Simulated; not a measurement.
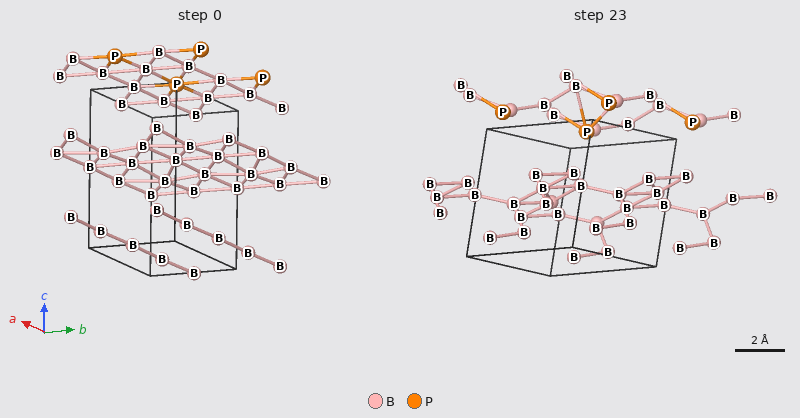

The structure of solid B$_{7}$P (a generated structure, set up in P1) (coarse preliminary run) before (left) and after (right) a relaxation, at one scale.

Style: ball-and-stick. Shown: the cell of the calculation, repeated 2 × 2 × 1 with one cell outlined, from a free direction.

Level of theory: DFT PBE, scalar-relativistic, plane waves, PAW.

Input
```yaml
crystal:
  lattice:
    - [3.6875845393, -0.0370214675, -0.0289467603]
    - [-1.875853801, 3.1460638615, -0.0229402361]
    - [-0.0584459793, -0.0872275611, 7.3690920003]
  atoms:
    - { symbol: B, position: [0.5246995547, 0.0188074231, -0.0097750216] }
    - { symbol: B, position: [-0.0006593007, 0.5091922557, -0.0041922525] }
    - { symbol: B, position: [0.4804891583, 0.4820256434, -0.0014445848] }
    - { symbol: B, position: [0.5221943275, -0.0064323642, 0.5072753281] }
    - { symbol: B, position: [0.0115312931, 0.5021635175, 0.5116316625] }
    - { symbol: B, position: [0.4701000589, 0.4991396283, 0.4939118825] }
    - { symbol: B, position: [1.0143079347, 0.0122860358, 0.5083559112] }
    - { symbol: P, position: [0.9773369734, -0.0171821397, -0.0057629253] }
basis:
  ecutwfc: 420
kpoints:
  mp_grid: { grid: [6, 6, 4] }
hamiltonian:
  xc: pbe
scf:
  occupations: { method: gaussian, width: 0.2 }
  lower_state_search: "off"
output:
  forces: true
  stress: true
  eigenvalues: true
relax:
  adjacent_minimum: "off"
  f_tol: 0.025
  max_steps: 60
  cell: { stress_tol: 0.25 }
```

Launched with:
```bash
dft run input.yaml --threads 1 --pin off --max-ram 2048MiB --backend cpu --events-out ev --progress --plain --runs-dir out
```

Q: What changed between the two?

A: The run was cut off at its time limit before the relaxation converged, so the last structure is only a point on the way. The energy falls by 6.962 eV per cell of the calculation in 23 geometry steps. The largest force component goes from 2.3 to 0.58 eV/Å. Pressure: 6.75 GPa at the start and −0.10 GPa at the end. The atom that moves furthest relative to the cell is B1 (1.56 Å along [0 1 1]). Largest moves by element: B 1.56 Å, P 0.55 Å. The drawn cell changes as follows: a 3.688 → 4.361 Å (+18.2 %), b 3.663 → 4.422 Å (+20.7 %), c 7.370 → 6.180 Å (−16.1 %), α 90.7° → 79.2°, β 90.9° → 103.5°, γ 121.4° → 138.8°; the volume changes by −10.1 %. Near-neighbour distances that change, for instance: B1–B5 4.175 → 1.841 Å, B1–B6 4.141 → 1.873 Å, B2–B4 4.138 → 2.032 Å, B1–B4 3.813 → 1.767 Å. New near contacts form: B1–B4 (3.81 → 1.77 Å), B1–B5 (4.17 → 1.84 Å), B1–B6 (4.14 → 1.87 Å), B2–B5 (3.80 → 1.88 Å). Near contacts open: B1–P8 (1.74 → 3.72 Å), B2–P8 (1.89 → 3.05 Å), B5–B6 (1.70 → 2.71 Å). Bond angles that change, for instance: B3–P8–B3 177.8° → 105.9°, P8–B3–P8 177.8° → 105.9°, B5–B4–B6 112.3° → 176.9°. The space group stays P1 (No. 1).

Cost: the PBE cell relaxation behind this (8 atoms in its input) was stopped at its time limit after 7 min of wall time on one thread of Arm Neoverse V1, with a peak memory of 0.4 GiB. The host was shared with other jobs. The program was a development build.
